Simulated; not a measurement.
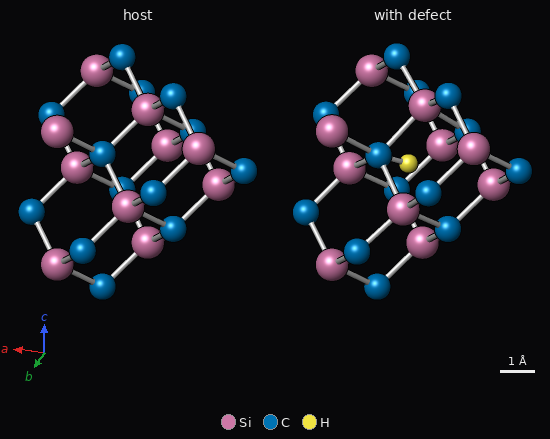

Left: perfect SiC. Right: the same region with one point defect, after relaxing the atoms in a supercell of 64 sites. The picture is a ball-and-stick view of the atoms within 3.8 Å of one point, seen from a free direction.

Theory: DFT, PBEsol, PAW, plane waves. (plane-wave cutoff 420 eV; k-point mesh 1 × 1 × 1; mesh shifted by (0.25, 0.25, 0.25); no spin polarisation) Fermi-Dirac smearing of 0.01 eV. A uniform background neutralises the charged cell. The axes drawn are those of the host's conventional cell.

Which defect is it?

Answer. An extra hydrogen atom is put between the host's atoms (an interstitial).

The charge state of the cell is +1.

What does the relaxation do around it?

Answer. The H atom starts at a place that has, in the undisturbed host, about 4 C at 1.88 to 1.89 Å, 6 Si at 2.17 to 2.18 Å around it and ends with 1 C at 1.13 Å. Of the host's atoms, a silicon atom moves furthest from its site, by 0.14 Å. The H atom itself moves about 0.70 Å from where it was put, the exact value depending on how a shift of the host is counted.

Limits of the set-up: the cell is charged, on a uniform background, and energies carry no finite-size correction.

Cost: the run behind this (65 atoms in its input, 3 SCF iterations) took 37 s of wall time on 7 threads of Arm Neoverse V2. Launch command: `dft run in.yaml --threads 7 --pin off --max-ram 13300MiB --runs-dir r --events-out ev --progress --plain`. The machine was shared, so the time is rough. The program was a development build.
